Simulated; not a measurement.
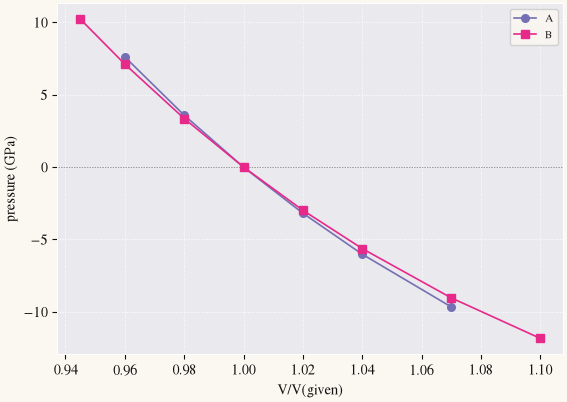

Plotted: pressure against V/V(given), with one curve for each functional, for LuSi₂Ru₂ (space group I4/mmm). The labels are replaced by letters. In alphabetical order the cases are: PBE; r2SCAN.

Computed with an electronic-structure code: plane-wave density functional theory, PAW datasets, Gaussian smearing 0.05 eV: equation of state, the given cell scaled in volume with shape and atoms relaxed at each volume (as far as symmetry leaves them free); third-order Birch-Murnaghan fit. All runs: no spin polarisation.

```json
{"setting": "PAW set", "value": "soft_2"}
{"setting": "k mesh", "value": "10×10×10"}
```

**Which letter stands for which functional?**

A: r2SCAN; B: PBE.

Run times: 14 of the runs behind this (inputs of 5 atoms) took 23 to 63 s of wall time each (median 34 s), on 4 threads of Arm Neoverse V1 or Arm Neoverse V2. The hosts were shared, and the program was a development build.
